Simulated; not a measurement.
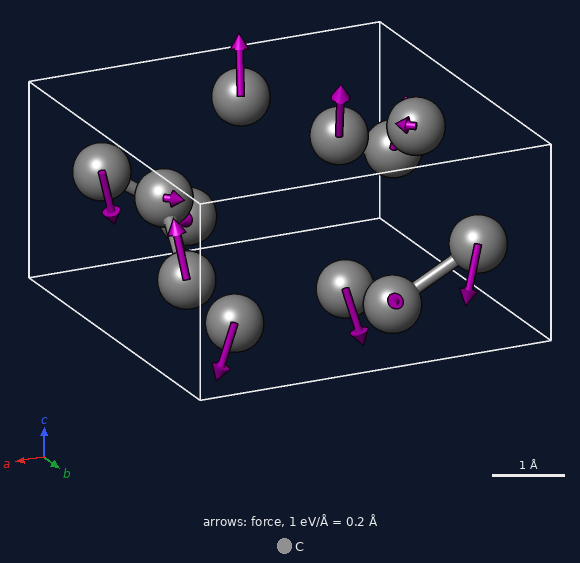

Starting geometry of solid C (a generated structure, set up in P-4n2) (coarse preliminary run) with the computed forces as purple arrows. A ball-and-stick model of the cell of the calculation, seen from a free direction.

All numbers below come from DFT PBE, scalar-relativistic, plane waves, PAW.

The input:
```yaml
crystal:
  lattice:
    - [5.43646569, 0.0, 0.0]
    - [0.0, 5.43646569, 0.0]
    - [0.0, 0.0, 2.91783174]
  atoms:
    - { symbol: C, position: [0.31731965, 0.44907193, 0.01642581] }
    - { symbol: C, position: [0.68268035, 0.55092807, 0.01642581] }
    - { symbol: C, position: [0.44907193, 0.68268035, 0.98357419] }
    - { symbol: C, position: [0.55092807, 0.31731965, 0.98357419] }
    - { symbol: C, position: [0.81731965, 0.05092807, 0.51642581] }
    - { symbol: C, position: [0.18268035, 0.94907193, 0.51642581] }
    - { symbol: C, position: [0.94907193, 0.81731965, 0.48357419] }
    - { symbol: C, position: [0.05092807, 0.18268035, 0.48357419] }
    - { symbol: C, position: [0.59456526, 0.09456526, 0.25] }
    - { symbol: C, position: [0.40543474, 0.90543474, 0.25] }
    - { symbol: C, position: [0.09456526, 0.40543474, 0.75] }
    - { symbol: C, position: [0.90543474, 0.59456526, 0.75] }
basis:
  ecutwfc: 420
kpoints:
  mp_grid: { grid: [4, 4, 6] }
hamiltonian:
  xc: pbe
scf:
  occupations: { method: gaussian, width: 0.1 }
  lower_state_search: "off"
output:
  forces: true
  stress: true
  eigenvalues: true
relax:
  adjacent_minimum: "off"
  f_tol: 0.04
  max_steps: 70
  cell: { stress_tol: 0.4 }
```

Command:
```bash
dft run input.yaml --threads 1 --pin off --max-ram 2560MiB --backend cpu --events-out ev --progress --plain --runs-dir out
```

Question: Is this structure relaxed? If not, where do the atoms go?

Answer: It isn't relaxed: the largest force vector, on C atoms, is 4.52 eV/Å. The atoms end up moving mostly along the starting forces (cosine between the two patterns 0.93). The largest moves relative to the cell, 0.23 Å, are those of 8 atoms (C1, C2, C3, C4 and others). C4 goes along +c. Cell: a = b 5.436 → 5.419 Å (−0.3 %), c 2.918 → 3.361 Å (+15.2 %). Volume +14.4 %. Among the contacts that change: C1–C11 1.458 → 1.403 Å, C11–C12 1.454 → 1.506 Å, C1–C3 1.461 → 1.467 Å. Among the angles between lasting bonds that change: C3–C1–C11 120.9° → 133.1°, C4–C1–C11 127.4° → 138.2°, C3–C1–C4 89.8° → 86.9°. The space group stays P-4n2 (No. 118). Over 7 accepted moves (9 points after the start) the energy falls by 4.296 eV per cell of the calculation. The largest force component goes from 4.3 to 0.0088 eV/Å. Pressure: 7.59 GPa at the start and 0.06 GPa at the end. The SCF was repeated twice at an unchanged geometry on a basis and grid sized afresh for the cell, which shifted the energy by 0.132 eV per cell of the calculation at most.

Time and hardware: the PBE cell relaxation behind this (12 atoms in its input) needed 70 s (wall time) on one thread of Arm Neoverse V2, with a peak memory of 0.33 GiB. The host was shared, and the program was a development build.
